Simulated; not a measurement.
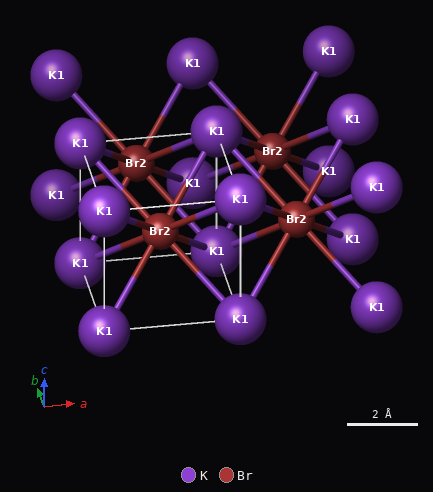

Fig. 1: The input geometry (ball-and-stick view of the cell of the calculation, repeated 2 × 2 × 1, seen at an oblique angle; atoms are numbered from 1 in the order of the input).

## Single-point calculation of KBr

- system: KBr (2 atoms in the cell)
- method: DFT, r2SCAN, plane waves, PAW, no spin polarisation

The structure was built on a prototype by a generator. The geometry comes from this level: r2SCAN. It belongs to a series of runs on one base structure; here: kpoints.mp_grid.grid = [2, 2, 2]. Figures and captions count atoms from 1; the log counts them from 0 in places.

**The input**
```yaml
crystal:
  lattice:
    - [3.9763217797, 0.0, 0.0]
    - [0.0, 3.9763217797, 0.0]
    - [0.0, 0.0, 3.9763217797]
  atoms:
    - { symbol: K, position: [0.0, 0.0, 0.0] }
    - { symbol: Br, position: [0.5, 0.5, 0.5] }
kpoints:
  mp_grid: { grid: [2, 2, 2] }
hamiltonian:
  xc: r2scan
scf:
  occupations: { method: fixed }
  n_extra_bands: 4
output:
  forces: true
  stress: true
  eigenvalues: true
```

Machine: 4 threads of an x86-64 CPU, shared host.

Run as:
```bash
dft run input.yaml --threads 4 --pin off --max-ram 3686MiB --backend cpu --events-out ev --progress --plain --runs-dir out
```

**Output**
```
scf.n_extra_bands = 4 over 8 filled bands (N_el = 16.0): the run solves 12 bands
Engine: dft, x86_64-unknown-linux-gnu
Pseudopotentials: kind: paw
Pseudopotential: K, paw, valence charge 9, recommended cutoff 500 eV (meta_gga), K.paw
Pseudopotential: Br, paw, valence charge 7, recommended cutoff 500 eV (meta_gga), Br.paw
Functional definition: r2SCAN
  parameter k0 = 0.174
  parameter k1 = 0.065
  parameter a1 = 4.9479
  exchange = r2scan_x(k0 = k0, k1 = k1, a1 = a1)
  correlation = r2scan_c
Crystal: 2 atoms, lattice volume = 62.870 Å³
Basis set: ecut = 500 eV, 1575 PW (Γ), exchange–correlation on 120×120×120 points (64 copies of the dense FFT grid, shifted against one another)
Bands: 12, of which v1, the nominal top of the filled ones, is band 8 counted from 1 (7 counted from 0)
Symmetry: 48 space group operations
Space group: Pm-3m (ITA 221), of the structure as read, at distance tolerance 4.0e-5 Å
k-points: 4 of 8
Non-local potential: K, projectors of the file, l = 0: 3, l = 1: 2, l = 2: 2
Non-local potential: Br, projectors of the file, l = 0: 2, l = 1: 2, l = 2: 2
PAW form: soft (Blöchl's): semilocal exchange-correlation on the pseudo side does not see the compensation charge
PAW frozen core: K, regenerated for the run's functional (the file was generated under x = pbe(κ = 0.804, μ = 0.2195149727645171), c = pbe(β = 0.06672455060314922))
PAW frozen core: Br, regenerated for the run's functional (the file was generated under x = pbe(κ = 0.804, μ = 0.2195149727645171), c = pbe(β = 0.06672455060314922))
PAW one-centre angular grid: K, 302 points (default); XC on 160 Gauss nodes
PAW one-centre angular grid: Br, 302 points (default); XC on 160 Gauss nodes
Initial density: superposition of atomic densities (neutral atoms: chi_scale 0, normalization atom), corrected by the library's trained network
Initial wavefunctions: pseudopotential atomic-orbital guess
Functional: x = r2scan, c = r2scan; τ floored in thin density (d = 2e-4 eV/Å³)
SCF iter   1: F=—  HF=-4338.902299 eV  |F-HF|=—  |Δ(HF+E_count)|=         —  Δρ=5.17e-3  dr2=3.03e-2  dr2_τ=5.15e-3  ethr=1.77e-3  ⟨swp⟩=5.0  Hψ=258  notcnv=0  defer=6
preconditioner: auto → none  [insulator: Δε(μ)=4.825 eV  Ē_g=15.574 eV  n_scr=6 (ndim 8)  ℏωp=17.5 eV  f_vac=0.004  ε∞_Penn≈2.3]
SCF iter   2: F=—  HF=-4338.912574 eV  |F-HF|=—  |Δ(HF+E_count)|=   1.03e-2  Δρ=1.63e-3  dr2=1.04e-3  dr2_τ=2.89e-4  ethr=1.89e-4  ⟨swp⟩=3.2  Hψ=123  notcnv=0  defer=6
SCF iter   3: F=—  HF=-4338.913210 eV  |F-HF|=—  |Δ(HF+E_count)|=   6.36e-4  Δρ=7.09e-4  dr2=1.90e-4  dr2_τ=9.19e-6  ethr=6.49e-6  ⟨swp⟩=3.0  Hψ=82  notcnv=0  defer=6
SCF iter   4: F=—  HF=-4338.913342 eV  |F-HF|=—  |Δ(HF+E_count)|=   1.32e-4  Δρ=5.47e-5  dr2=1.12e-6  dr2_τ=6.37e-7  ethr=1.19e-6  ⟨swp⟩=2.0  Hψ=70  notcnv=0  defer=6
SCF iter   5: F=—  HF=-4338.913330 eV  |F-HF|=—  |Δ(HF+E_count)|=   1.14e-5  Δρ=1.32e-5  dr2=4.98e-8  dr2_τ=1.59e-8  ethr=6.99e-9  ⟨swp⟩=2.2  Hψ=81  notcnv=0  defer=2
SCF iter   6: F=-4338.913331 eV  HF=-4338.913331 eV  |F-HF|=7.73e-10  |Δ(HF+E_count)|=   1.29e-7  Δρ=1.03e-6  dr2=5.34e-10  dr2_τ=2.98e-10  ethr=3.11e-10  ⟨swp⟩=5.5  Hψ=322  notcnv=0
SCF 1 converged in 6 iterations: F = -4338.913331 eV  dr2 = 5.34e-10
  greatest PAW one-centre occupation: 0.989 electrons in one spin orbital (limit 2), on the K atom at site 0 (counted from 0), in its partial waves of l = 0
```

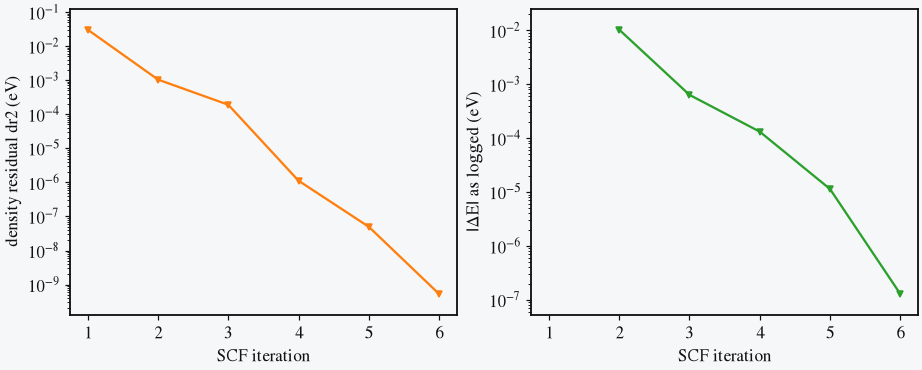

Fig. 2: Convergence of the self-consistent field: density residual dr2 and size of the energy change against the SCF iteration. The residual falls at every step.

```
SCF converged after 6 iterations
Free energy (F): -4338.913331 eV
Harris-Foulkes:  -4338.913331 eV  (|F-HF|=7.73e-10)
Internal energy: -4338.913331 eV  (E = F + TS)
E sigma→0 (E₀):  -4338.913331 eV
Fermi energy:    2.479574 eV
--- Per-component energies (eV) ---
  E_band       = -127.505607
  E_kinetic    = 390.289819
  E_local      = -753.781638  (includes V_loc(G=0)·N_el)
  E_nonlocal   = 82.459996
  E_hartree    = 237.562307
  E_xc         = -386.414827
  E_vxc        = -303.139820  (∫ρ·V_xc dr)
  E_paw        = -3057.852253  (= ΣΔE_a)
  E_vpaw       = -35.538111  (= ΣTr[D̂ρ^β])
  E_aug_tail   = -0.000002  (compensation charges beyond the density's cutoff)
  E_vtau       = 17.079989  (kinetic-family band-sum trace: ∫τ·v_τ [+ j·A + Jᵃ·Aᵃ] dr)
  E_ewald      = -850.822355
  E_core_change = -0.354379  (= ΣΔE_core)
  E_smearing   = -0.000000  (= −TS)
  E_closure    = -0.000000  (closes the sum)
  Σ components = -4338.913331   (vs F -4338.913331, Δ=0.00e0)
--- Forces (eV/Å), atoms counted from 1 ---
  atom   1  K      0.00000000    -0.00000000    -0.00000000
  atom   2  Br    -0.00000000    -0.00000000     0.00000000
  max |Σ_I F_I| component: 4.37e-23 eV/Å
--- Stress (GPa, compression-positive) ---
        1.634227       0.000000       0.000000
        0.000000       1.634227       0.000000
        0.000000       0.000000       1.634227
  P = ⅓ Tr σ = 1.6342 GPa (16.342 kbar)
--- Band table (eV) ---
  k-point 0: bands = ["-27.4177", "-10.8037", "-10.0661", "-10.0661", "-10.0661", "2.1935", "2.1935", "2.1935", "7.1385", "8.6942", "8.6942", "12.8071"]
  k-point 1: bands = ["-27.4055", "-11.0310", "-10.0431", "-10.0431", "-9.7916", "0.3537", "2.2157", "2.2157", "9.7790", "10.0785", "11.0340", "11.9962"]
  k-point 2: bands = ["-27.3942", "-10.5061", "-10.2299", "-10.2299", "-10.0261", "0.9572", "0.9572", "2.4796", "8.1740", "9.6305", "11.1017", "11.1017"]
  k-point 3: bands = ["-27.3833", "-10.3519", "-10.1905", "-10.1905", "-10.1905", "0.8958", "0.8958", "0.8958", "10.4835", "10.4835", "10.4835", "12.7133"]
```

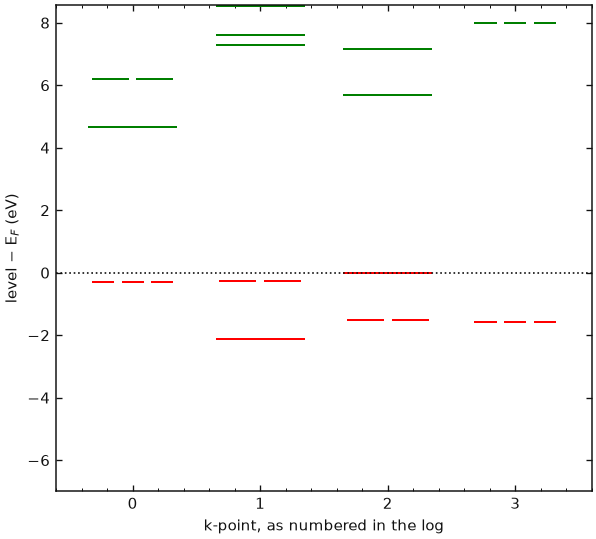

Fig. 3: Kohn–Sham levels near the Fermi level (dotted) at the few k-points that the log prints; levels within 0.02 eV of each other stand side by side. Among these points the highest filled and lowest empty levels are 4.66 eV apart, which is the gap on the mesh.

**Summary**

- outcome: converged
- space group (tolerance 0.01 Å): Pm-3m (221)
- electrons treated: 16
- free energy: −4338.9133 eV
- Fermi energy: 2.480 eV
- gap on the k-point mesh: 4.66 eV
- pressure: 1.63 GPa
- largest force (length of the vector): under 0.001 eV/Å
- wall time: 4.2 s (CPU time 4.3 s)
- peak memory: 0.42 GiB

Settings noted for this run: kpoints.mp_grid.grid = [2, 2, 2]. The k-point mesh may be coarse for a cell of this size, so the results may not be converged.
